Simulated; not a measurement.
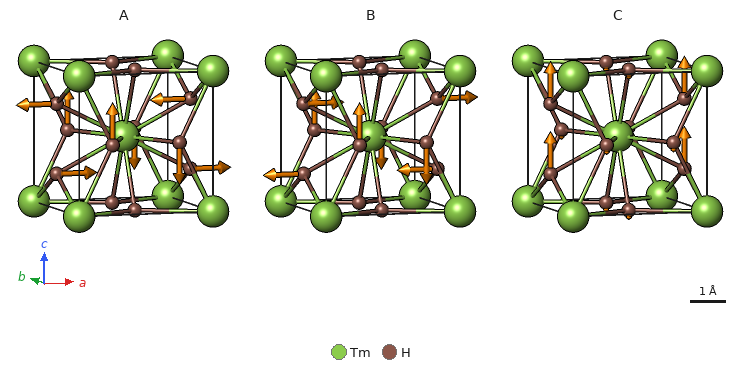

Modes of a crystal of TmH₃ (a generated structure), space group Pm-3n (No. 223), at the zone centre (one member of each degenerate set). Displacements are drawn as orange arrows; their common scale and sign are arbitrary. A ball-and-stick model of the cell of the calculation, seen slightly off an axis.

Method: DFT PBE, scalar-relativistic, plane waves, PAW; 4f electrons in the core of a trivalent norm-conserving potential.

Frequencies are those without the non-analytic (LO–TO) term.

> Which are infrared-active and which Raman-active?

A is T₁g, silent by symmetry (neither infrared- nor Raman-active) (935 cm⁻¹). B is T₂g, Raman-active by symmetry (989 cm⁻¹). C is T₁u, infrared-active by symmetry (836 cm⁻¹). The crystal has a centre of inversion, so no mode is both.

Run time: the PBE phonon run behind this took 41 min of wall time on one thread of Intel Xeon at 2.5 GHz (Skylake/Cascade Lake), with a peak memory of 1.8 GiB. The host was shared with other jobs. The program was a development build.
